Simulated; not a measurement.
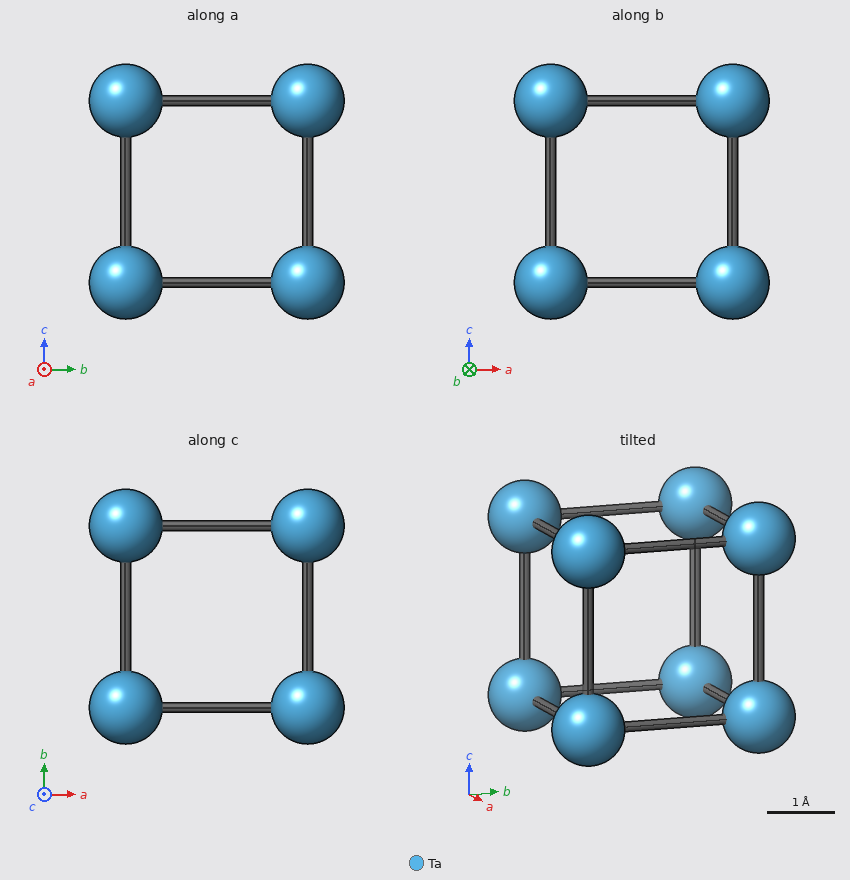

Ball-and-stick drawing of the structure, looking along the a axis, along the b axis, along the c axis and slightly off an axis. One conventional unit cell is outlined, and atoms on its boundary appear in each equivalent place.

Lattice parameters: a = 2.753 Å, b = 2.753 Å, c = 2.753 Å, α = 90.00°, β = 90.00°, γ = 90.00°. Put a along x and b in the xy plane.

Q: Give the structure in the form of a POSCAR file.

A:
```
Ta
1.0
     2.753    0.000    0.000
     0.000    2.753    0.000
     0.000    0.000    2.753
Ta
1
Direct
  0.0000 0.0000 0.0000
```

Source of the structure: a structure type filled with this element by a generator (whether the element takes this form wasn't checked). Earlier steps of the study may have refined or changed the cell and positions. The program was used for an electronic-structure calculation on it.

At this level of theory the cell isn't at rest (stretched, at -11 GPa), so its distances can differ from those at equilibrium, the more so the softer the solid.

Timing: the run behind this took 0.81 s of wall time on 2 threads (processor not recorded). The program was a development build.
